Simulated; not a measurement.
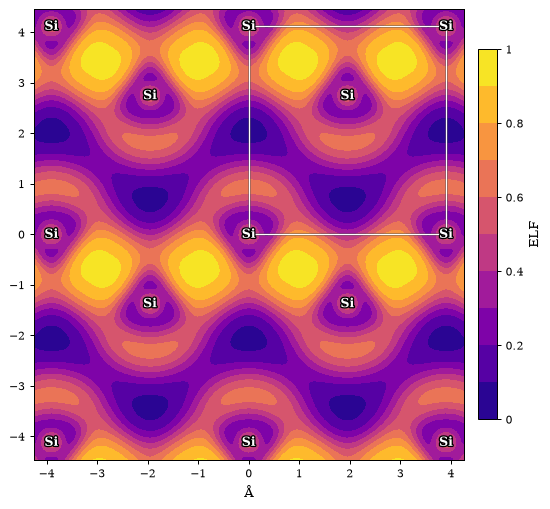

Figure. Si. Electron localisation function on the (100) plane of the conventional cell.

Space group P6₂22; a structure generated by program, which may or may not match a known phase.

All numbers below come from an electronic-structure code, DFT PBE, scalar-relativistic, plane waves, PAW.

In a PAW calculation such maps are meaningful between the atoms, not at the nuclei.

Input file:

```
crystal:
  lattice:
    - [3.8989392517, 0.0, 0.0]
    - [-1.9494696258, 3.3765804398, 0.0]
    - [0.0, 0.0, 4.1216168895]
  atoms:
    - { symbol: Si, position: [0.5, 0.5, 0.8333333333] }
    - { symbol: Si, position: [0.5, 0.0, 0.5] }
    - { symbol: Si, position: [0.0, 0.5, 0.1666666667] }
basis:
  ecutwfc: 420
kpoints:
  mp_grid: { grid: [12, 12, 12] }
hamiltonian:
  xc: pbe
scf:
  occupations: { method: gaussian, width: 0.1 }
output:
  forces: true
  stress: true
  eigenvalues: true
  write_density: true
  write_potential: true
  elf: true
  volumetric_format: npy
relax:
  adjacent_minimum: "off"
  f_tol: 0.01
  max_steps: 80
  cell: { stress_tol: 0.05 }
```

Launched as:

```sh
dft run input.yaml --threads 1 --pin off --max-ram 2560MiB --backend cpu --events-out ev --progress --plain --runs-dir out
```

Below, planes, directions and counts refer to the conventional cell (a = 3.91 Å, b = 3.91 Å, c = 4.12 Å, α = 90.00°, β = 90.00°, γ = 120.00°).

The fields are those of the relaxed geometry.

Q: What does the map show?

A:
- The plane passes through Si nuclei.
- Si–Si (2.39 Å): the ELF peaks at about 0.95 between the atoms.

Q: Does the calculation give a band gap?

A: It has no gap at the Fermi level at this level of theory.

Cost: the PBE cell relaxation behind this (3 atoms in its input) took 17 s of wall time on one thread of Intel Xeon 6975P-C (Granite Rapids), with a peak memory of 0.44 GiB. The host was shared, so the time is rough. The program was a development build.
